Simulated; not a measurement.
# Calculations on LuSe

Part 1: Relaxation

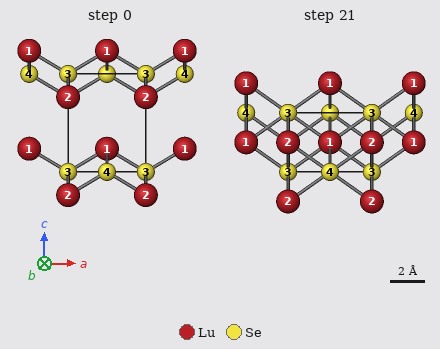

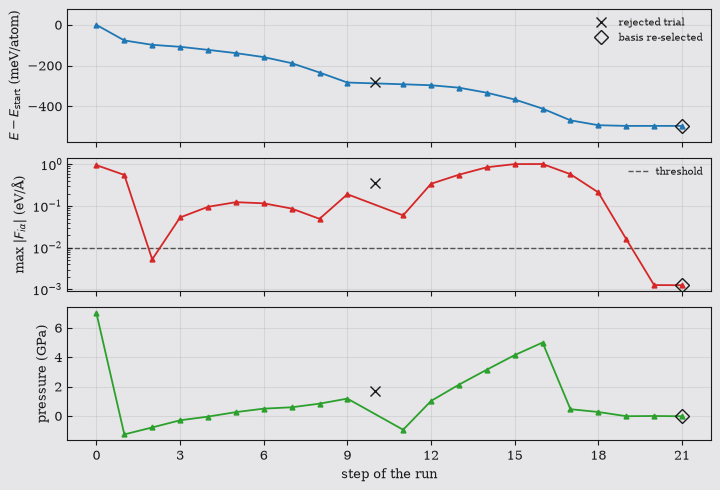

First and last geometry of a relaxation of a crystal of LuSe (built on the PbO type), with the history of the run. Style: ball-and-stick. Shown: the cell of the calculation, along the b axis.

Method: DFT PBE, scalar-relativistic, plane waves, PAW.

Input file:
```yaml
crystal:
  lattice:
    - [4.5864501261, 0.0, 0.0]
    - [0.0, 4.5864501261, 0.0]
    - [0.0, 0.0, 5.7793089293]
  atoms:
    - { symbol: Lu, position: [0.5, 0.0, 0.2368] }
    - { symbol: Lu, position: [0.0, 0.5, 0.7632] }
    - { symbol: Se, position: [0.0, 0.0, 0.0] }
    - { symbol: Se, position: [0.5, 0.5, 0.0] }
basis:
  ecutwfc: 420
  ecutrho_ratio: 4
kpoints:
  mp_grid: { grid: [8, 8, 6] }
hamiltonian:
  xc: pbe
scf:
  occupations: { method: gaussian, width: 0.05 }
output:
  forces: true
  stress: true
  eigenvalues: true
relax:
  f_tol: 0.01
  max_steps: 60
  cell: { stress_tol: 0.04 }
```

Run as
```bash
dft run input.yaml --threads 2 --pin off --max-ram 2662MiB --backend cpu --events-out ev --progress --plain --runs-dir out
```

### What do the curves and the structures tell?

It converged. The energy falls by 496 meV per atom in 19 accepted moves (21 points after the start). Largest force component: 0.96 eV/Å at the start, 0.0013 eV/Å at the end. Pressure: 7.00 GPa at the start and −0.01 GPa at the end. The line search rejected the trial step at point 10 of the run, counted from 0. At 1 point the geometry stayed and the basis and grid were re-selected for the new cell (energy shift of less than 0.05 meV per atom at most each time). The largest moves relative to the cell, 0.92 Å, are those of Lu1 and Lu2. Lu1 goes along +c. Se stays in place. Cell: a = b 4.586 → 4.941 Å (+7.7 %), c 5.779 → 3.487 Å (−39.7 %). Volume −30.0 %. Among the contacts that change: Lu1–Lu1 5.779 → 3.487 Å, Lu1–Se3 4.971 → 3.024 Å, Lu1–Lu2 4.447 → 3.494 Å, Lu1–Se3 (another image) 2.671 → 3.024 Å. New near contacts form, among them: Lu1–Se3 (4.97 → 3.02 Å), Lu1–Se4 (4.97 → 3.02 Å), Lu2–Se3 (4.97 → 3.02 Å), Lu2–Se4 (4.97 → 3.02 Å). Among the angles between lasting bonds that change: Se3–Lu1–Se3 118.3° → 109.6°, Lu1–Se3–Lu1 118.3° → 109.6°, Se3–Lu1–Se4 74.8° → 70.6°. The space group (tolerance 0.01 Å) goes from P4/nmm (No. 129) to Pm-3m (No. 221). Cost: 7.3 min on 2 threads of Arm Neoverse V1, on a shared host, peak memory 0.61 GiB.

Part 2: A change

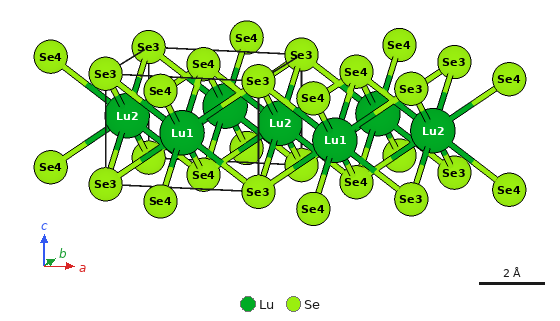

Reference structure: a crystal of LuSe (built on the PbO type). A ball-and-stick model of the cell of the calculation, repeated 2 × 1 × 1 with one cell outlined, seen slightly off an axis.

Theory: DFT PBE, scalar-relativistic, plane waves, PAW. Set-up: plane-wave cutoff 420 eV; k-point mesh 8 × 8 × 10; occupations gaussian; smearing width 0.05 eV; no spin polarisation.

The variant: The cell is strained by +2.0 % along c and none across it (volume +2.0 %), the atoms keeping their fractional coordinates. No relaxation follows.

What does the calculation give for the changed structure?

Energy change: +3.7 meV per atom. The pressure goes from 0.0 to −1.5 GPa. The principal stresses (compression positive) are −2.7 GPa along c and −0.9 GPa across it. The forces stay under 0.01 eV/Å. Among the bonded contacts that change: Lu–Se 3.021 → 3.042 Å. The space group (tolerance 0.01 Å) goes from Pm-3m (No. 221) to P4/mmm (No. 123).

The changed structure in the same view:

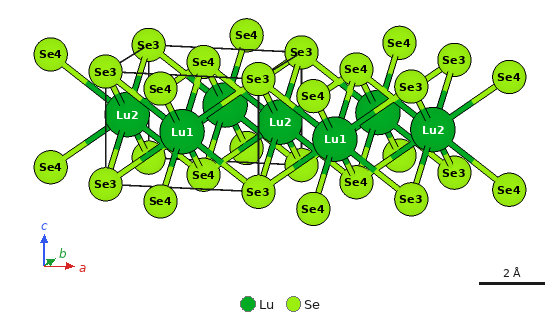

Part 3: Distortion

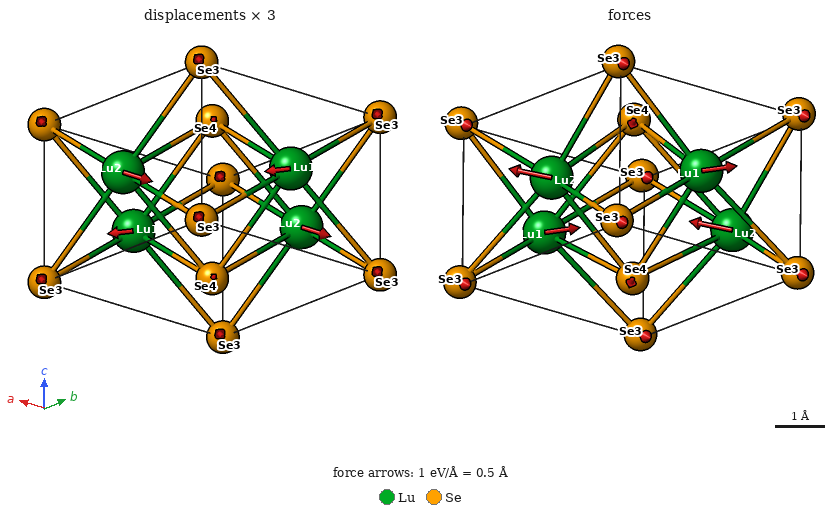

Left: solid LuSe (built on the PbO type), with red arrows for the displacements applied to it (without the part that the change of the cell carries along). Right: the displaced structure with the computed forces. Besides, the cell is strained by +2.0 % roughly along [2 0 −3], −0.1 % roughly along [1 −1 2], −1.1 % roughly along [1 2 1] (volume +0.8 %). The picture is a ball-and-stick view of the cell of the calculation, seen from a free direction.

Method: DFT PBE, scalar-relativistic, plane waves, PAW. Set-up: plane-wave cutoff 420 eV; k-point mesh 8 × 8 × 10; occupations gaussian; smearing width 0.05 eV; no spin polarisation.

### Where do the forces point?

Atoms are displaced by up to 0.23 Å (root mean square over those that move 0.16 Å) relative to the cell: Lu2 0.23 Å along [−2 3 −2], Se3 0.12 Å along [0 −2 3]. No relaxation follows. The energy rises by 102 meV per atom. The pressure goes from 0.0 to 2.6 GPa. The principal stresses (compression positive) are 4.9 GPa along [−1 3 −1], 2.7 GPa along [3 1 0], 0.3 GPa roughly along [0 1 3]. The largest force is 2 eV/Å, on Lu2, along [2 −3 2]. The forces point straight back along the displacements (cosine −0.98). Near-neighbour distances before and after: Lu–Se 3.021 → 2.713 to 3.318 Å. The space group (tolerance 0.01 Å) goes from Pm-3m (No. 221) to P1 (No. 1).
